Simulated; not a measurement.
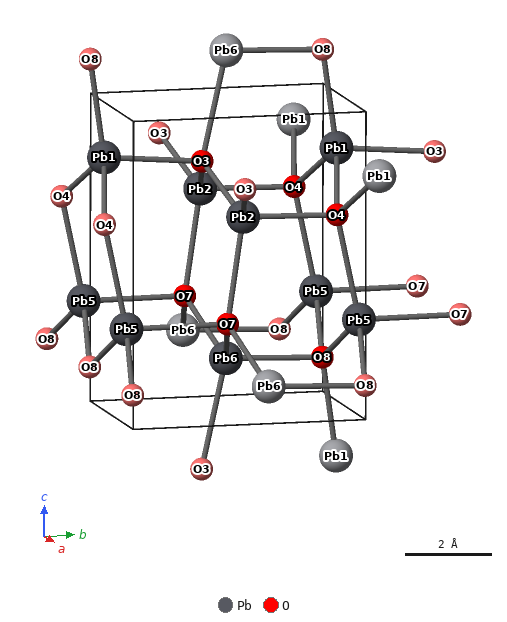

Fig. 1: The structure as given in the input (ball-and-stick view of the cell of the calculation, set on other vectors, seen slightly off an axis; neighbours outside the cell are drawn fainter; atoms are numbered from 1 in the order of the input). Near neighbours in the crystal (not all of them lie inside the picture): Pb has 4 O at 2.22 to 2.65 Å; O has 4 Pb at 2.22 to 2.65 Å.

PbO: geometry relaxation (part 1 of 2)

System: PbO (P1, 8 atoms in the cell).
Method: DFT, PBEsol, plane waves, PAW.

The structure was built on a prototype by a generator. The run did not end well. Figures and captions count atoms from 1; the log counts them from 0 in places.

The program's output
```
Engine: dft, aarch64-unknown-linux-gnu
Pseudopotentials: kind: paw
Pseudopotential: Pb, paw, valence charge 14, recommended cutoff 420 eV (normal), Pb.paw
Pseudopotential: O, paw, valence charge 6, recommended cutoff 420 eV (normal), O.paw
Functional definition: PBEsol
  exchange = pbesol_x
  correlation = pbesol_c
Crystal: 8 atoms, lattice volume = 167.075 Å³
Basis set: ecut = 420 eV, 3255 PW (Γ), exchange–correlation on 120×60×80 points (8 copies of the dense FFT grid, shifted against one another)
Bands: 48, of which v1, the nominal top of the filled ones, is band 40 counted from 1 (39 counted from 0)
Symmetry: 1 space group operations
Space group: P1 (ITA 1), of the structure as read, at distance tolerance 5.5e-5 Å
k-points: 76 of 144 (time reversal used)
Non-local potential: Pb, projectors of the file, l = 0: 2, l = 1: 2, l = 2: 2, l = 3: 2
Non-local potential: O, projectors of the file, l = 0: 2, l = 1: 2, l = 2: 1
PAW form: soft (Blöchl's): semilocal exchange-correlation on the pseudo side does not see the compensation charge
PAW frozen core: Pb, regenerated for the run's functional, and the local potential with it (the file was generated under x = pbe(κ = 0.804, μ = 0.2195149727645171), c = pbe(β = 0.06672455060314922))
PAW frozen core: O, regenerated for the run's functional, and the local potential with it (the file was generated under x = pbe(κ = 0.804, μ = 0.2195149727645171), c = pbe(β = 0.06672455060314922))
PAW one-centre angular grid: Pb, 590 points (default); XC on 64 Gauss nodes
PAW one-centre angular grid: O, 110 points (default); XC on 64 Gauss nodes
Initial density: superposition of atomic densities (neutral atoms: chi_scale 0, normalization atom), corrected by the library's trained network
Initial wavefunctions: pseudopotential atomic-orbital guess
Functional: x = pbesol(κ = 0.804, μ = 0.12345679012345678), c = pbesol(β = 0.046)
SCF iter   1: F=—  HF=-49260.203374 eV  |F-HF|=—  |Δ(HF+E_count)|=         —  Δρ=2.12e-2  dr2=7.63e-1  ethr=1.77e-3  ⟨swp⟩=7.3  Hψ=16188  notcnv=0  defer=1
preconditioner: auto → Resta (q_TF=auto, 2.413 Å⁻¹)  ε∞=4.0  [insulator: Δε(μ)=1.279 eV  Ē_g=14.800 eV  σ=0.050 eV  W_gap=1.00  n_scr=38 (ndim 8)  ℏωp=25.7 eV  f_vac=0.088  D(μ)=0.00/eV (n_scr^D=0)  ε∞_Penn≈4.0]
SCF iter   2: F=—  HF=-49260.104137 eV  |F-HF|=—  |Δ(HF+E_count)|=   9.92e-2  Δρ=1.27e-2  dr2=2.15e-1  ethr=9.54e-4  ⟨swp⟩=2.3  Hψ=7204  notcnv=0  defer=120
SCF iter   3: F=—  HF=-49260.060867 eV  |F-HF|=—  |Δ(HF+E_count)|=   4.33e-2  Δρ=1.69e-3  dr2=2.91e-3  ethr=2.69e-4  ⟨swp⟩=2.1  Hψ=4921  notcnv=0  defer=120
SCF iter   4: F=—  HF=-49260.060738 eV  |F-HF|=—  |Δ(HF+E_count)|=   1.29e-4  Δρ=9.81e-4  dr2=1.88e-3  ethr=3.63e-6  ⟨swp⟩=2.0  Hψ=6570  notcnv=0  defer=120
SCF iter   5: F=—  HF=-49260.060475 eV  |F-HF|=—  |Δ(HF+E_count)|=   2.63e-4  Δρ=2.54e-4  dr2=1.68e-4  ethr=2.36e-6  ⟨swp⟩=2.0  Hψ=4419  notcnv=0  defer=120
SCF iter   6: F=—  HF=-49260.060487 eV  |F-HF|=—  |Δ(HF+E_count)|=   1.21e-5  Δρ=1.53e-4  dr2=4.56e-5  ethr=2.10e-7  ⟨swp⟩=2.0  Hψ=4732  notcnv=0  defer=120
SCF iter   7: F=—  HF=-49260.060505 eV  |F-HF|=—  |Δ(HF+E_count)|=   1.84e-5  Δρ=1.08e-4  dr2=2.15e-5  ethr=5.70e-8  ⟨swp⟩=2.0  Hψ=5442  notcnv=0  defer=120
SCF iter   8: F=—  HF=-49260.060503 eV  |F-HF|=—  |Δ(HF+E_count)|=   2.56e-6  Δρ=3.13e-5  dr2=2.28e-6  ethr=2.69e-8  ⟨swp⟩=2.0  Hψ=6416  notcnv=0  defer=120
SCF iter   9: F=—  HF=-49260.060504 eV  |F-HF|=—  |Δ(HF+E_count)|=   8.43e-7  Δρ=7.52e-6  dr2=1.28e-7  ethr=2.85e-9  ⟨swp⟩=2.0  Hψ=4736  notcnv=0  defer=120
SCF iter  10: F=—  HF=-49260.060504 eV  |F-HF|=—  |Δ(HF+E_count)|=   1.20e-7  Δρ=1.01e-5  dr2=1.82e-7  ethr=1.25e-10  ⟨swp⟩=5.0  Hψ=13601  notcnv=0
SCF iter  11: F=-49260.060504 eV  HF=-49260.060504 eV  |F-HF|=1.72e-9  |Δ(HF+E_count)|=   1.88e-8  Δρ=1.66e-6  dr2=5.50e-9  ethr=1.25e-10  ⟨swp⟩=3.4  Hψ=14381  notcnv=0
SCF 1 converged in 11 iterations: F = -49260.060504 eV  dr2 = 5.50e-9
  greatest PAW one-centre occupation: 0.982 electrons in one spin orbital (limit 2), on the Pb atom at site 4 (counted from 0), in its partial waves of l = 2
relax step   1: F+E_penalty+E_count = -49260.06050374 eV  Δ(F+E_penalty+E_count) = +0.000e0 eV  max|allowed force component| = 9.553e-1 eV/Å  Δτ_max = 0.0000 Å  P = +1.426 GPa  Ω = 167.075 Å³  (11 SCF iters, dr2 threshold 1.00e-7 eV, accepted)
Crystal: 8 atoms, lattice volume = 168.661 Å³
Basis set: ecut = 420 eV, 3297 PW (Γ), exchange–correlation on 120×60×80 points (8 copies of the dense FFT grid, shifted against one another)
Initial density: handed on by an earlier stage of this run
Initial wavefunctions: those handed on with the density
iter 1 solved again at ethr=2.77e-4 eV; its pass at ethr=3.10e-3 eV (dr2=2.22e-1 eV) is discarded
SCF iter   1: F=—  HF=-49260.229711 eV  |F-HF|=—  |Δ(HF+E_count)|=         —  Δρ=1.23e-2  dr2=2.23e-1  ethr=2.77e-4  ⟨swp⟩=1.8  Hψ=21482  notcnv=0
preconditioner: auto → Resta (q_TF=auto, 2.409 Å⁻¹)  ε∞=4.0  [insulator: Δε(μ)=1.165 eV  Ē_g=14.791 eV  σ=0.050 eV  W_gap=1.00  n_scr=40 (ndim 8)  ℏωp=25.6 eV  f_vac=0.088  D(μ)=0.00/eV (n_scr^D=0)  ε∞_Penn≈4.0]
SCF iter   2: F=—  HF=-49260.198402 eV  |F-HF|=—  |Δ(HF+E_count)|=   3.13e-2  Δρ=6.76e-3  dr2=7.25e-2  ethr=2.77e-4  ⟨swp⟩=2.9  Hψ=5258  notcnv=0
SCF iter   3: F=—  HF=-49260.190580 eV  |F-HF|=—  |Δ(HF+E_count)|=   7.82e-3  Δρ=4.35e-3  dr2=2.57e-2  ethr=9.06e-5  ⟨swp⟩=2.2  Hψ=5254  notcnv=0  defer=6
SCF iter   4: F=—  HF=-49260.187485 eV  |F-HF|=—  |Δ(HF+E_count)|=   3.10e-3  Δρ=9.13e-4  dr2=2.27e-3  ethr=3.22e-5  ⟨swp⟩=2.0  Hψ=5049  notcnv=0  defer=28
SCF iter   5: F=—  HF=-49260.187773 eV  |F-HF|=—  |Δ(HF+E_count)|=   2.88e-4  Δρ=1.03e-3  dr2=1.97e-3  ethr=2.84e-6  ⟨swp⟩=2.0  Hψ=6495  notcnv=0  defer=28
SCF iter   6: F=—  HF=-49260.187534 eV  |F-HF|=—  |Δ(HF+E_count)|=   2.38e-4  Δρ=2.04e-4  dr2=7.75e-5  ethr=2.47e-6  ⟨swp⟩=2.0  Hψ=6468  notcnv=0  defer=28
SCF iter   7: F=—  HF=-49260.187590 eV  |F-HF|=—  |Δ(HF+E_count)|=   5.55e-5  Δρ=1.94e-4  dr2=6.57e-5  ethr=9.69e-8  ⟨swp⟩=2.0  Hψ=6599  notcnv=0  defer=28
SCF iter   8: F=—  HF=-49260.187585 eV  |F-HF|=—  |Δ(HF+E_count)|=   4.16e-6  Δρ=4.11e-5  dr2=3.14e-6  ethr=8.21e-8  ⟨swp⟩=2.0  Hψ=4476  notcnv=0  defer=28
SCF iter   9: F=—  HF=-49260.187588 eV  |F-HF|=—  |Δ(HF+E_count)|=   2.62e-6  Δρ=2.25e-5  dr2=1.05e-6  ethr=1.00e-9  ⟨swp⟩=5.0  Hψ=13217  notcnv=0
SCF iter  10: F=—  HF=-49260.187589 eV  |F-HF|=—  |Δ(HF+E_count)|=   7.17e-7  Δρ=3.31e-5  dr2=1.97e-6  ethr=1.00e-9  ⟨swp⟩=5.0  Hψ=13214  notcnv=0
SCF iter  11: F=-49260.187589 eV  HF=-49260.187589 eV  |F-HF|=1.25e-8  |Δ(HF+E_count)|=   1.90e-7  Δρ=4.65e-6  dr2=4.10e-8  ethr=1.00e-9  ⟨swp⟩=3.2  Hψ=13493  notcnv=0
SCF 2 converged in 11 iterations: F = -49260.187589 eV  dr2 = 4.10e-8
  greatest PAW one-centre occupation: 0.982 electrons in one spin orbital (limit 2), on the Pb atom at site 5 (counted from 0), in its partial waves of l = 2
relax step   2: F+E_penalty+E_count = -49260.18758863 eV  Δ(F+E_penalty+E_count) = -1.271e-1 eV  max|allowed force component| = 7.917e-1 eV/Å  Δτ_max = 0.1978 Å  P = -0.091 GPa  Ω = 168.661 Å³  energy of the carried Pulay correction = -3.101e-3 eV  (11 SCF iters, dr2 threshold 8.00e-7 eV, accepted)
[... from here on the SCF iterations and repeated set-up lines of each step are left out, up to the last step ...]
SCF 3 converged in 9 iterations: F = -49260.320015 eV  dr2 = 1.59e-7
relax step   3: F+E_penalty+E_count = -49260.32001543 eV  Δ(F+E_penalty+E_count) = -1.324e-1 eV  max|allowed force component| = 2.541e-2 eV/Å  Δτ_max = 0.1229 Å  P = +0.162 GPa  Ω = 167.768 Å³  energy of the carried Pulay correction = -1.360e-3 eV  (9 SCF iters, dr2 threshold 8.00e-7 eV, accepted)
SCF 4 converged in 7 iterations: F = -49260.321711 eV  dr2 = 1.01e-7
relax step   4: F+E_penalty+E_count = -49260.32171107 eV  Δ(F+E_penalty+E_count) = -1.696e-3 eV  max|allowed force component| = 3.373e-2 eV/Å  Δτ_max = 0.0467 Å  P = +0.034 GPa  Ω = 167.909 Å³  energy of the carried Pulay correction = -1.634e-3 eV  (7 SCF iters, dr2 threshold 3.63e-7 eV, accepted)
SCF 5 converged in 6 iterations: F = -49260.322837 eV  dr2 = 1.47e-7
relax step   5: F+E_penalty+E_count = -49260.32283730 eV  Δ(F+E_penalty+E_count) = -1.126e-3 eV  max|allowed force component| = 3.121e-2 eV/Å  Δτ_max = 0.0077 Å  P = -0.041 GPa  Ω = 168.082 Å³  energy of the carried Pulay correction = -1.972e-3 eV  (6 SCF iters, dr2 threshold 1.89e-7 eV, accepted)
SCF 6 converged in 9 iterations: F = -49260.329827 eV  dr2 = 8.28e-9
relax step   6: F+E_penalty+E_count = -49260.32982665 eV  Δ(F+E_penalty+E_count) = -6.989e-3 eV  max|allowed force component| = 6.772e-2 eV/Å  Δτ_max = 0.0436 Å  P = -0.273 GPa  Ω = 168.414 Å³  energy of the carried Pulay correction = -2.619e-3 eV  (9 SCF iters, dr2 threshold 1.22e-7 eV, accepted)
SCF 7 converged in 9 iterations: F = -49260.344989 eV  dr2 = 5.30e-8
relax step   7: F+E_penalty+E_count = -49260.34498887 eV  Δ(F+E_penalty+E_count) = -1.516e-2 eV  max|allowed force component| = 1.987e-1 eV/Å  Δτ_max = 0.1071 Å  P = -0.921 GPa  Ω = 167.982 Å³  energy of the carried Pulay correction = -1.777e-3 eV  (9 SCF iters, dr2 threshold 8.00e-7 eV, accepted)
SCF 8 converged in 9 iterations: F = -49260.367292 eV  dr2 = 3.90e-8
relax step   8: F+E_penalty+E_count = -49260.36729227 eV  Δ(F+E_penalty+E_count) = -2.230e-2 eV  max|allowed force component| = 3.012e-1 eV/Å  Δτ_max = 0.1180 Å  P = -1.356 GPa  Ω = 165.457 Å³  energy of the carried Pulay correction = +3.191e-3 eV  (9 SCF iters, dr2 threshold 8.00e-7 eV, accepted)
SCF 9 converged in 9 iterations: F = -49260.563101 eV  dr2 = 4.82e-8
relax step   9: F+E_penalty+E_count = -49260.56310132 eV  Δ(F+E_penalty+E_count) = -1.958e-1 eV  max|allowed force component| = 1.805e-1 eV/Å  Δτ_max = 0.1739 Å  P = -0.100 GPa  Ω = 157.829 Å³  energy of the carried Pulay correction = +1.867e-2 eV  (9 SCF iters, dr2 threshold 8.00e-7 eV, accepted)
SCF 10 converged in 6 iterations: F = -49260.594292 eV  dr2 = 6.44e-7
relax step  10: F+E_penalty+E_count = -49260.59429240 eV  Δ(F+E_penalty+E_count) = -3.119e-2 eV  max|allowed force component| = 6.815e-1 eV/Å  Δτ_max = 0.1949 Å  P = -1.420 GPa  Ω = 156.642 Å³  energy of the carried Pulay correction = +2.115e-2 eV  (6 SCF iters, dr2 threshold 8.00e-7 eV, accepted)
SCF 11 converged in 6 iterations: F = -49260.700161 eV  dr2 = 5.47e-7
relax step  11: F+E_penalty+E_count = -49260.70016088 eV  Δ(F+E_penalty+E_count) = -1.059e-1 eV  max|allowed force component| = 1.284e-1 eV/Å  Δτ_max = 0.2000 Å  P = +0.281 GPa  Ω = 152.003 Å³  energy of the carried Pulay correction = +3.099e-2 eV  (6 SCF iters, dr2 threshold 8.00e-7 eV, accepted)
SCF 12 converged in 6 iterations: F = -49260.725988 eV  dr2 = 7.63e-8
relax step  12: F+E_penalty+E_count = -49260.72598784 eV  Δ(F+E_penalty+E_count) = -2.583e-2 eV  max|allowed force component| = 2.491e-2 eV/Å  Δτ_max = 0.1546 Å  P = -0.064 GPa  Ω = 152.335 Å³  energy of the carried Pulay correction = +3.028e-2 eV  (6 SCF iters, dr2 threshold 8.00e-7 eV, accepted)
SCF 13 converged in 6 iterations: F = -49260.726290 eV  dr2 = 5.21e-9
relax step  13: F+E_penalty+E_count = -49260.72628962 eV  Δ(F+E_penalty+E_count) = -3.018e-4 eV  max|allowed force component| = 2.945e-2 eV/Å  Δτ_max = 0.0213 Å  P = +0.414 GPa  Ω = 151.831 Å³  energy of the carried Pulay correction = +3.136e-2 eV  (6 SCF iters, dr2 threshold 3.88e-8 eV, rejected (line search))
SCF 14 converged in 8 iterations: F = -49260.726925 eV  dr2 = 1.86e-11
relax step  14: F+E_penalty+E_count = -49260.72692528 eV  Δ(F+E_penalty+E_count) = -9.374e-4 eV  max|allowed force component| = 1.701e-2 eV/Å  Δτ_max = 0.0131 Å  P = -0.011 GPa  Ω = 152.217 Å³  energy of the carried Pulay correction = +3.053e-2 eV  (8 SCF iters, accepted)
SCF 15 converged in 6 iterations: F = -49260.727655 eV  dr2 = 2.89e-9
relax step  15: F+E_penalty+E_count = -49260.72765494 eV  Δ(F+E_penalty+E_count) = -7.297e-4 eV  max|allowed force component| = 9.030e-3 eV/Å  Δτ_max = 0.0334 Å  P = -0.010 GPa  Ω = 152.167 Å³  energy of the carried Pulay correction = +3.064e-2 eV  (6 SCF iters, dr2 threshold 1.81e-8 eV, accepted)
SCF 16 converged in 6 iterations: F = -49260.727757 eV  dr2 = 2.18e-10
relax step  16: F+E_penalty+E_count = -49260.72775724 eV  Δ(F+E_penalty+E_count) = -1.023e-4 eV  max|allowed force component| = 1.023e-2 eV/Å  Δτ_max = 0.0063 Å  P = -0.001 GPa  Ω = 152.106 Å³  energy of the carried Pulay correction = +3.077e-2 eV  (6 SCF iters, dr2 threshold 8.79e-9 eV, rejected (line search))
SCF 17 converged in 7 iterations: F = -49260.727849 eV  dr2 = 6.34e-12
relax step  17: F+E_penalty+E_count = -49260.72784935 eV  Δ(F+E_penalty+E_count) = -1.944e-4 eV  max|allowed force component| = 5.519e-3 eV/Å  Δτ_max = 0.0029 Å  P = -0.006 GPa  Ω = 152.104 Å³  energy of the carried Pulay correction = +3.078e-2 eV  (7 SCF iters, accepted)
SCF 18 converged in 7 iterations: F = -49260.728542 eV  dr2 = 4.59e-11
relax step  18: F+E_penalty+E_count = -49260.72854231 eV  Δ(F+E_penalty+E_count) = -6.930e-4 eV  max|allowed force component| = 5.082e-3 eV/Å  Δτ_max = 0.0109 Å  P = +0.011 GPa  Ω = 151.828 Å³  energy of the carried Pulay correction = +3.137e-2 eV  (7 SCF iters, accepted)
SCF 19 converged in 7 iterations: F = -49260.931097 eV  dr2 = 2.27e-11
relax step  19: F+E_penalty+E_count = -49260.93109704 eV  Δ(F+E_penalty+E_count) = -2.026e-1 eV  max|allowed force component| = 1.138e-2 eV/Å  Δτ_max = 0.0000 Å  P = +1.383 GPa  Ω = 151.828 Å³  stress off target by 3.94e0 GPa  SCF on the basis re-selected at this cell (its energy is not comparable with the rows above)  (7 SCF iters)
SCF 20 converged in 6 iterations: F = -49260.999964 eV  dr2 = 8.98e-9
relax step  20: F+E_penalty+E_count = -49260.99996355 eV  Δ(F+E_penalty+E_count) = -6.887e-2 eV  max|allowed force component| = 4.529e-2 eV/Å  Δτ_max = 0.0267 Å  P = +0.563 GPa  Ω = 153.497 Å³  energy of the carried Pulay correction = -3.831e-3 eV  (6 SCF iters, dr2 threshold 8.00e-7 eV, accepted)
SCF 21 converged in 6 iterations: F = -49261.084200 eV  dr2 = 3.36e-8
relax step  21: F+E_penalty+E_count = -49261.08419950 eV  Δ(F+E_penalty+E_count) = -8.424e-2 eV  max|allowed force component| = 1.514e-1 eV/Å  Δτ_max = 0.0555 Å  P = -0.096 GPa  Ω = 153.153 Å³  energy of the carried Pulay correction = -3.533e-3 eV  (6 SCF iters, dr2 threshold 8.00e-7 eV, accepted)
SCF 22 converged in 6 iterations: F = -49261.136799 eV  dr2 = 1.66e-7
relax step  22: F+E_penalty+E_count = -49261.13679851 eV  Δ(F+E_penalty+E_count) = -5.260e-2 eV  max|allowed force component| = 3.068e-1 eV/Å  Δτ_max = 0.1049 Å  P = +0.176 GPa  Ω = 150.812 Å³  energy of the carried Pulay correction = +1.228e-3 eV  (6 SCF iters, dr2 threshold 8.00e-7 eV, accepted)
SCF 23 converged in 6 iterations: F = -49261.049130 eV  dr2 = 3.00e-7
relax step  23: F+E_penalty+E_count = -49261.04913041 eV  Δ(F+E_penalty+E_count) = +8.767e-2 eV  max|allowed force component| = 1.220e0 eV/Å  Δτ_max = 0.1901 Å  P = +2.028 GPa  Ω = 148.367 Å³  energy of the carried Pulay correction = +5.977e-3 eV  (6 SCF iters, dr2 threshold 8.00e-7 eV, rejected (line search))
SCF 24 converged in 9 iterations: F = -49261.235497 eV  dr2 = 4.95e-11
relax step  24: F+E_penalty+E_count = -49261.23549661 eV  Δ(F+E_penalty+E_count) = -9.870e-2 eV  max|allowed force component| = 1.216e-1 eV/Å  Δτ_max = 0.0775 Å  P = -0.251 GPa  Ω = 148.655 Å³  energy of the carried Pulay correction = +5.719e-3 eV  (9 SCF iters, accepted)
SCF 25 converged in 6 iterations: F = -49261.299381 eV  dr2 = 1.65e-8
relax step  25: F+E_penalty+E_count = -49261.29938088 eV  Δ(F+E_penalty+E_count) = -6.388e-2 eV  max|allowed force component| = 1.240e-1 eV/Å  Δτ_max = 0.0479 Å  P = +0.233 GPa  Ω = 147.101 Å³  energy of the carried Pulay correction = +8.966e-3 eV  (6 SCF iters, dr2 threshold 8.00e-7 eV, accepted)
SCF 26 converged in 6 iterations: F = -49261.397886 eV  dr2 = 3.69e-8
relax step  26: F+E_penalty+E_count = -49261.39788634 eV  Δ(F+E_penalty+E_count) = -9.851e-2 eV  max|allowed force component| = 2.106e-1 eV/Å  Δτ_max = 0.0856 Å  P = +0.877 GPa  Ω = 145.039 Å³  energy of the carried Pulay correction = +1.328e-2 eV  (6 SCF iters, dr2 threshold 8.00e-7 eV, accepted)
SCF 27 converged in 6 iterations: F = -49261.437928 eV  dr2 = 5.09e-8
relax step  27: F+E_penalty+E_count = -49261.43792755 eV  Δ(F+E_penalty+E_count) = -4.004e-2 eV  max|allowed force component| = 2.243e-2 eV/Å  Δτ_max = 0.1011 Å  P = -0.294 GPa  Ω = 147.705 Å³  energy of the carried Pulay correction = +7.211e-3 eV  (6 SCF iters, dr2 threshold 8.00e-7 eV, accepted)
Crystal: 8 atoms, lattice volume = 147.097 Å³
Basis set: ecut = 420 eV, 2887 PW (Γ), exchange–correlation on 108×48×80 points (8 copies of the dense FFT grid, shifted against one another)
iter 1 solved again at ethr=4.72e-6 eV; its pass at ethr=3.10e-3 eV (dr2=3.77e-3 eV) is discarded
```

The PBEsol relaxation behind this (8 atoms in its input) was stopped at its time limit after 25 min of wall time on 2 threads of Arm Neoverse N1, with a peak memory of 0.8 GiB. The command was `dft run input.yaml --threads 2 --pin off --max-ram 2211MiB --backend cpu --events-out ev --progress --plain --runs-dir out`. The host was shared, and the program was a development build.
